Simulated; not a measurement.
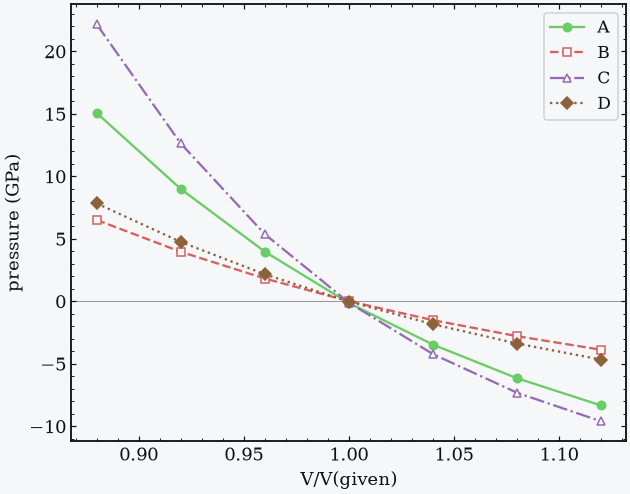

The picture above shows the pressure against V/V(given), with one curve for each element, for Au, Lu, P and Sc (all in space group P6/mmm (No. 191)). The labels are replaced by letters.

How it was computed, with an electronic-structure code: plane-wave DFT, scalar-relativistic PAW made under PBE with cores redone for the functional, no dispersion; the given relaxed cell is scaled uniformly, energy at zero smearing counts from the unscaled cell, pressure at the given Fermi-Dirac smearing is positive in compression. Level: revPBE, no spin polarisation.

```tsv
setting	value
wave cutoff	420 eV
smearing width	0.1 eV
```

### Which letter stands for which compound?

A: P; B: Lu; C: Au; D: Sc.

Cost: 28 timed runs behind this (revPBE equation of state; inputs of 3 atoms) took 1.8 to 14 s of wall time each (median 3.4 s), on 2 threads of Arm Neoverse V1 (where recorded). Some hosts were shared with other jobs. The program was a development build.
